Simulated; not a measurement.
Molecular dynamics of GaSb (part 3 of 3)

GaSb (Fm-3m, 16 atoms in the cell); DFT, r2SCAN, plane waves, PAW; cutoff 500 eV, 2×2×2 k-mesh, Fermi–Dirac smearing of 0.069 eV. The structure was built on a prototype by a generator. The run did not end well. The geometry comes from this level: r2SCAN. It belongs to a series of runs on one base structure; here: npt_langevin at 800 K.

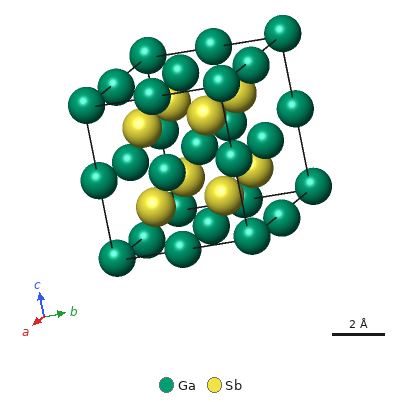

**Figure 1.** The geometry at step 14 of the log (spheres-only view of the cell of the calculation, seen slightly off an axis).

Trajectory as extended XYZ, continued:
```
16
Lattice="0.0000 5.7467 5.7467 5.7467 0.0000 5.7467 5.7467 5.7467 0.0000" Properties=species:S:1:pos:R:3:forces:R:3 step=5 time_fs=10.0 energy=-82312.02798 temperature=699.2 pressure_GPa=1.66
Ga    0.0293   -0.0382   -0.0325   -0.1419   0.0362   0.1216
Sb    2.8958    2.9050    2.8645    0.0468   0.0464  -0.1410
Ga    2.9031    2.8789   -0.0338   -0.1066   0.0686   0.1153
Sb    5.7645    5.7578    2.8546    0.0541  -0.1952  -0.1122
Ga    2.8718   -0.0143    2.8504   -0.0135   0.0879   0.0335
Sb    5.7560    2.8954    5.7722    0.1519   0.1366   0.0272
Ga    5.7581    2.8805    2.8509    0.0375   0.0914   0.0534
Sb    8.6000    5.7673    5.7460    0.0654  -0.0429   0.0447
Ga   -0.0631    2.8229    2.8704    0.2306   0.2194   0.0059
Sb    2.8310    5.7134    5.7479   -0.0493  -0.0637   0.0006
Ga    2.8511    5.7229    2.9039    0.0182   0.0687  -0.1111
Sb    5.7632    8.6007    5.7508    0.0233  -0.0630   0.0074
Ga    2.8746    2.9202    5.7782   -0.0167  -0.0917  -0.0701
Sb    5.7389    5.7329    8.6328   -0.0178  -0.1684  -0.0202
Ga    5.8027    5.7696    5.7577   -0.1432  -0.1196   0.0242
Sb    8.6353    8.6531    8.6028   -0.1388  -0.0108   0.0209
16
Lattice="0.0000 5.7482 5.7482 5.7482 0.0000 5.7482 5.7482 5.7482 0.0000" Properties=species:S:1:pos:R:3:forces:R:3 step=7 time_fs=14.0 energy=-82312.00089 temperature=791.7 pressure_GPa=1.75
Ga    0.0455   -0.0488   -0.0454   -0.2367   0.0382   0.1611
Sb    2.9041    2.9179    2.8583    0.0668   0.0342  -0.1792
Ga    2.9227    2.8885   -0.0477   -0.1570   0.0821   0.1468
Sb    5.7731    5.7648    2.8522    0.0662  -0.3091  -0.1300
Ga    2.8734   -0.0261    2.8416   -0.0173   0.1532   0.0420
Sb    5.7657    2.9086    5.7802    0.1997   0.1801   0.0363
Ga    5.7624    2.8746    2.8439    0.0542   0.1570   0.0656
Sb    8.5913    5.7734    5.7441    0.1537  -0.0501   0.0625
Ga   -0.0873    2.8017    2.8703    0.3178   0.3197   0.0048
Sb    2.8179    5.7059    5.7486   -0.0192  -0.0408   0.0144
Ga    2.8460    5.7173    2.9162    0.0249   0.1069  -0.1609
Sb    5.7719    8.6006    5.7531    0.0430  -0.0563   0.0105
Ga    2.8745    2.9411    5.7903   -0.0163  -0.1573  -0.1116
Sb    5.7368    5.7260    8.6368   -0.0387  -0.2512  -0.0106
Ga    5.8275    5.7753    5.7705   -0.2282  -0.1486   0.0117
Sb    8.6424    8.6694    8.5952   -0.2128  -0.0580   0.0366
16
Lattice="0.0000 5.7522 5.7522 5.7522 0.0000 5.7522 5.7522 5.7522 0.0000" Properties=species:S:1:pos:R:3:forces:R:3 step=9 time_fs=18.0 energy=-82311.96515 temperature=804.9 pressure_GPa=1.75
Ga    0.0643   -0.0611   -0.0596   -0.3509   0.0482   0.2028
Sb    2.9133    2.9349    2.8500    0.0899   0.0162  -0.2086
Ga    2.9463    2.9031   -0.0580   -0.2099   0.0875   0.1569
Sb    5.7843    5.7739    2.8499    0.0961  -0.4347  -0.1465
Ga    2.8778   -0.0376    2.8333   -0.0255   0.2068   0.0486
Sb    5.7790    2.9262    5.7877    0.2365   0.2174   0.0470
Ga    5.7685    2.8688    2.8368    0.0666   0.2198   0.0814
Sb    8.5856    5.7811    5.7458    0.2695  -0.0442   0.0739
Ga   -0.1074    2.7769    2.8731    0.3827   0.4292  -0.0047
Sb    2.8062    5.7021    5.7497    0.0461  -0.0106   0.0416
Ga    2.8410    5.7159    2.9281    0.0310   0.1535  -0.2069
Sb    5.7805    8.6057    5.7583    0.0653  -0.0656   0.0073
Ga    2.8757    2.9582    5.8042   -0.0171  -0.2154  -0.1601
Sb    5.7357    5.7195    8.6476   -0.0731  -0.3292   0.0023
Ga    5.8553    5.7801    5.7868   -0.3303  -0.1521   0.0016
Sb    8.6521    8.6826    8.5891   -0.2769  -0.1267   0.0636
16
Lattice="0.0000 5.7548 5.7548 5.7548 0.0000 5.7548 5.7548 5.7548 0.0000" Properties=species:S:1:pos:R:3:forces:R:3 step=10 time_fs=20.0 energy=-82311.94383 temperature=864.7 pressure_GPa=1.77
Ga    0.0741   -0.0672   -0.0648   -0.4117   0.0549   0.2150
Sb    2.9188    2.9447    2.8454    0.1045   0.0112  -0.2208
Ga    2.9602    2.9119   -0.0630   -0.2387   0.0872   0.1568
Sb    5.7907    5.7794    2.8475    0.1164  -0.4977  -0.1542
Ga    2.8811   -0.0436    2.8293   -0.0322   0.2290   0.0504
Sb    5.7865    2.9355    5.7910    0.2533   0.2311   0.0575
Ga    5.7738    2.8659    2.8338    0.0666   0.2464   0.0874
Sb    8.5833    5.7870    5.7473    0.3337  -0.0325   0.0774
Ga   -0.1154    2.7631    2.8763    0.4024   0.4876  -0.0148
Sb    2.8009    5.6996    5.7501    0.0901   0.0108   0.0619
Ga    2.8382    5.7191    2.9347    0.0321   0.1720  -0.2317
Sb    5.7858    8.6085    5.7611    0.0755  -0.0768   0.0030
Ga    2.8755    2.9658    5.8123   -0.0142  -0.2491  -0.1885
Sb    5.7353    5.7174    8.6552   -0.0905  -0.3599   0.0134
Ga    5.8699    5.7825    5.7947   -0.3861  -0.1477  -0.0009
Sb    8.6567    8.6877    8.5869   -0.3012  -0.1664   0.0881
16
Lattice="0.0000 5.7590 5.7590 5.7590 0.0000 5.7590 5.7590 5.7590 0.0000" Properties=species:S:1:pos:R:3:forces:R:3 step=12 time_fs=24.0 energy=-82311.88891 temperature=842.5 pressure_GPa=1.79
Ga    0.0946   -0.0779   -0.0752   -0.5460   0.0657   0.2370
Sb    2.9296    2.9634    2.8360    0.1287   0.0045  -0.2328
Ga    2.9848    2.9303   -0.0681   -0.2775   0.0801   0.1366
Sb    5.8019    5.7886    2.8420    0.1536  -0.6254  -0.1619
Ga    2.8870   -0.0536    2.8256   -0.0487   0.2679   0.0359
Sb    5.7986    2.9537    5.7977    0.2687   0.2484   0.0820
Ga    5.7824    2.8608    2.8289    0.0628   0.2873   0.1027
Sb    8.5770    5.7978    5.7459    0.4601  -0.0035   0.0862
Ga   -0.1277    2.7337    2.8801    0.4206   0.6100  -0.0222
Sb    2.7894    5.6917    5.7455    0.2035   0.0730   0.1218
Ga    2.8308    5.7273    2.9516    0.0323   0.2033  -0.3042
Sb    5.7988    8.6108    5.7680    0.0848  -0.1001  -0.0168
Ga    2.8741    2.9795    5.8326    0.0008  -0.3262  -0.2633
Sb    5.7303    5.7148    8.6713   -0.1216  -0.4013   0.0320
Ga    5.8942    5.7871    5.8095   -0.4925  -0.1388  -0.0063
Sb    8.6628    8.6978    8.5828   -0.3296  -0.2451   0.1732
16
Lattice="0.0000 5.7629 5.7629 5.7629 0.0000 5.7629 5.7629 5.7629 0.0000" Properties=species:S:1:pos:R:3:forces:R:3 step=14 time_fs=28.0 energy=-82311.82467 temperature=770.5 pressure_GPa=1.82
Ga    0.1096   -0.0865   -0.0849   -0.6573   0.0729   0.2553
Sb    2.9391    2.9833    2.8259    0.1469  -0.0102  -0.2350
Ga    3.0032    2.9527   -0.0703   -0.2842   0.0590   0.1075
Sb    5.8104    5.7990    2.8346    0.1823  -0.7645  -0.1657
Ga    2.8924   -0.0565    2.8234   -0.0722   0.2911   0.0157
Sb    5.8107    2.9681    5.8038    0.2628   0.2485   0.1040
Ga    5.7878    2.8563    2.8247    0.0594   0.3135   0.1211
Sb    8.5714    5.8066    5.7431    0.5809   0.0350   0.0987
Ga   -0.1381    2.7024    2.8800    0.4091   0.7517  -0.0199
Sb    2.7793    5.6849    5.7397    0.3099   0.1461   0.1913
Ga    2.8202    5.7344    2.9695    0.0322   0.2461  -0.3874
Sb    5.8137    8.6107    5.7761    0.0729  -0.1211  -0.0498
Ga    2.8728    2.9920    5.8497    0.0265  -0.4031  -0.3301
Sb    5.7208    5.7136    8.6856   -0.1400  -0.4265   0.0372
Ga    5.9157    5.7901    5.8214   -0.5906  -0.1291  -0.0065
Sb    8.6647    8.7116    8.5785   -0.3387  -0.3095   0.2637
16
Lattice="0.0000 5.7689 5.7689 5.7689 0.0000 5.7689 5.7689 5.7689 0.0000" Properties=species:S:1:pos:R:3:forces:R:3 step=16 time_fs=32.0 energy=-82311.76017 temperature=880.0 pressure_GPa=1.89
Ga    0.1225   -0.0970   -0.0930   -0.7599   0.0816   0.2594
Sb    2.9463    3.0050    2.8118    0.1568  -0.0283  -0.2344
Ga    3.0174    2.9806   -0.0731   -0.2669   0.0300   0.0768
Sb    5.8206    5.8095    2.8262    0.2084  -0.9039  -0.1702
Ga    2.8994   -0.0594    2.8206   -0.1119   0.3151   0.0006
Sb    5.8259    2.9833    5.8135    0.2393   0.2364   0.1258
Ga    5.7924    2.8520    2.8204    0.0554   0.3309   0.1448
Sb    8.5685    5.8161    5.7431    0.6979   0.0778   0.1116
Ga   -0.1449    2.6746    2.8833    0.3791   0.8848  -0.0226
Sb    2.7698    5.6819    5.7374    0.4145   0.1976   0.2575
Ga    2.8087    5.7418    2.9888    0.0240   0.2948  -0.4730
Sb    5.8316    8.6130    5.7880    0.0373  -0.1406  -0.0929
Ga    2.8709    3.0005    5.8661    0.0650  -0.4482  -0.3903
Sb    5.7072    5.7142    8.6992   -0.1288  -0.4335   0.0437
Ga    5.9363    5.7933    5.8285   -0.6793  -0.1171   0.0047
Sb    8.6701    8.7313    8.5766   -0.3307  -0.3773   0.3584
16
Lattice="0.0000 5.7748 5.7748 5.7748 0.0000 5.7748 5.7748 5.7748 0.0000" Properties=species:S:1:pos:R:3:forces:R:3 step=18 time_fs=36.0 energy=-82311.68655 temperature=819.8 pressure_GPa=1.91
Ga    0.1336   -0.1074   -0.0957   -0.8626   0.0898   0.2403
Sb    2.9537    3.0278    2.7934    0.1665  -0.0747  -0.2177
Ga    3.0320    3.0102   -0.0735   -0.2536  -0.0058   0.0309
Sb    5.8316    5.8188    2.8144    0.2289  -1.0495  -0.1685
Ga    2.9095   -0.0638    2.8188   -0.1625   0.3324  -0.0148
Sb    5.8437    2.9988    5.8240    0.2080   0.2198   0.1497
Ga    5.7960    2.8460    2.8186    0.0577   0.3400   0.1657
Sb    8.5620    5.8241    5.7394    0.8053   0.1277   0.1129
Ga   -0.1488    2.6473    2.8864    0.3396   1.0247  -0.0269
Sb    2.7581    5.6812    5.7377    0.5352   0.2440   0.3211
Ga    2.7983    5.7417    3.0052    0.0126   0.3717  -0.5459
Sb    5.8468    8.6165    5.8006   -0.0081  -0.1569  -0.1362
Ga    2.8671    3.0080    5.8792    0.1064  -0.4780  -0.4522
Sb    5.6949    5.7125    8.7111   -0.0926  -0.4340   0.0659
Ga    5.9519    5.7968    5.8324   -0.7631  -0.1034   0.0177
Sb    8.6768    8.7474    8.5722   -0.3176  -0.4477   0.4578
16
Lattice="0.0000 5.7784 5.7784 5.7784 0.0000 5.7784 5.7784 5.7784 0.0000" Properties=species:S:1:pos:R:3:forces:R:3 step=19 time_fs=38.0 energy=-82311.64787 temperature=740.0 pressure_GPa=1.87
Ga    0.1386   -0.1114   -0.0952   -0.9143   0.0923   0.2237
Sb    2.9594    3.0386    2.7842    0.1746  -0.1018  -0.2076
Ga    3.0385    3.0257   -0.0738   -0.2448  -0.0252   0.0093
Sb    5.8378    5.8236    2.8092    0.2386  -1.1141  -0.1622
Ga    2.9146   -0.0659    2.8194   -0.1860   0.3395  -0.0234
Sb    5.8535    3.0053    5.8317    0.1916   0.2142   0.1604
Ga    5.7991    2.8441    2.8194    0.0587   0.3371   0.1725
Sb    8.5595    5.8293    5.7388    0.8560   0.1559   0.1104
Ga   -0.1510    2.6350    2.8869    0.3155   1.0904  -0.0236
Sb    2.7520    5.6825    5.7382    0.5976   0.2650   0.3531
Ga    2.7945    5.7417    3.0140    0.0054   0.4070  -0.5813
Sb    5.8541    8.6207    5.8076   -0.0324  -0.1622  -0.1598
Ga    2.8661    3.0129    5.8861    0.1239  -0.4909  -0.4782
Sb    5.6903    5.7128    8.7173   -0.0706  -0.4300   0.0797
Ga    5.9602    5.8006    5.8346   -0.8033  -0.1010   0.0241
Sb    8.6800    8.7560    8.5720   -0.3103  -0.4760   0.5028
16
Lattice="0.0000 5.7853 5.7853 5.7853 0.0000 5.7853 5.7853 5.7853 0.0000" Properties=species:S:1:pos:R:3:forces:R:3 step=21 time_fs=42.0 energy=-82311.57370 temperature=690.9 pressure_GPa=1.88
Ga    0.1507   -0.1177   -0.0943   -1.0232   0.0951   0.2001
Sb    2.9735    3.0578    2.7653    0.1871  -0.1642  -0.1860
Ga    3.0493    3.0537   -0.0753   -0.2228  -0.0541  -0.0314
Sb    5.8492    5.8286    2.7978    0.2538  -1.2032  -0.1494
Ga    2.9212   -0.0705    2.8220   -0.2277   0.3586  -0.0352
Sb    5.8744    3.0135    5.8491    0.1593   0.2083   0.1751
Ga    5.8054    2.8408    2.8202    0.0638   0.3199   0.1892
Sb    8.5544    5.8420    5.7411    0.9288   0.2096   0.1032
Ga   -0.1558    2.6141    2.8876    0.2689   1.1878  -0.0069
Sb    2.7408    5.6838    5.7384    0.7414   0.3002   0.4172
Ga    2.7885    5.7397    3.0325   -0.0112   0.4704  -0.6544
Sb    5.8666    8.6299    5.8210   -0.0885  -0.1713  -0.2193
Ga    2.8634    3.0214    5.9006    0.1586  -0.5143  -0.5184
Sb    5.6789    5.7131    8.7327   -0.0256  -0.4137   0.0958
Ga    5.9717    5.8085    5.8401   -0.8645  -0.1052   0.0353
Sb    8.6847    8.7729    8.5743   -0.2983  -0.5237   0.5851
```

The run was set up as follows.

Input file:
```yaml
crystal:
  lattice:
    - [0.0, 5.7462358974, 5.7462358974]
    - [5.7462358974, 0.0, 5.7462358974]
    - [5.7462358974, 5.7462358974, 0.0]
  atoms:
    - { symbol: Ga, position: [0.0, 0.0, 0.0] }
    - { symbol: Sb, position: [0.25, 0.25, 0.25] }
    - { symbol: Ga, position: [0.0, 0.0, 0.5] }
    - { symbol: Sb, position: [0.25, 0.25, 0.75] }
    - { symbol: Ga, position: [0.0, 0.5, 0.0] }
    - { symbol: Sb, position: [0.25, 0.75, 0.25] }
    - { symbol: Ga, position: [0.0, 0.5, 0.5] }
    - { symbol: Sb, position: [0.25, 0.75, 0.75] }
    - { symbol: Ga, position: [0.5, 0.0, 0.0] }
    - { symbol: Sb, position: [0.75, 0.25, 0.25] }
    - { symbol: Ga, position: [0.5, 0.0, 0.5] }
    - { symbol: Sb, position: [0.75, 0.25, 0.75] }
    - { symbol: Ga, position: [0.5, 0.5, 0.0] }
    - { symbol: Sb, position: [0.75, 0.75, 0.25] }
    - { symbol: Ga, position: [0.5, 0.5, 0.5] }
    - { symbol: Sb, position: [0.75, 0.75, 0.75] }
kpoints:
  mp_grid: { grid: [2, 2, 2] }
hamiltonian:
  xc: r2scan
scf:
  occupations: { method: fermi_dirac, width: 0.069 }
md:
  ensemble: npt_langevin
  temperature: 800
  timestep: 2.0
  n_steps: 30
  initial_velocities: maxwell_boltzmann
  seed: 2662
```

Command:
```bash
dft run input.yaml --threads 4 --pin off --max-ram 3686MiB --backend cpu --events-out ev --progress --plain --runs-dir out
```

Outcome:

| quantity | value |
| --- | --- |
| outcome | stopped at the time limit |
| mean temperature over the second half | 795 K |
| trajectory | 21 steps, 42 fs |
| ensemble | npt_langevin |
| temperature in the input | 800 K |
| time step | 2.0 fs |
| space group of the start (tolerance 0.01 Å) | Fm-3m (225) |
| hardware | 4 threads of Arm Neoverse V1, 112 GiB of memory available, shared host |
| wall time | 7.6 min (CPU time 29 min) |
| peak memory | 2.9 GiB |

What went wrong:

The run was cut off by its time limit, so the output is incomplete.
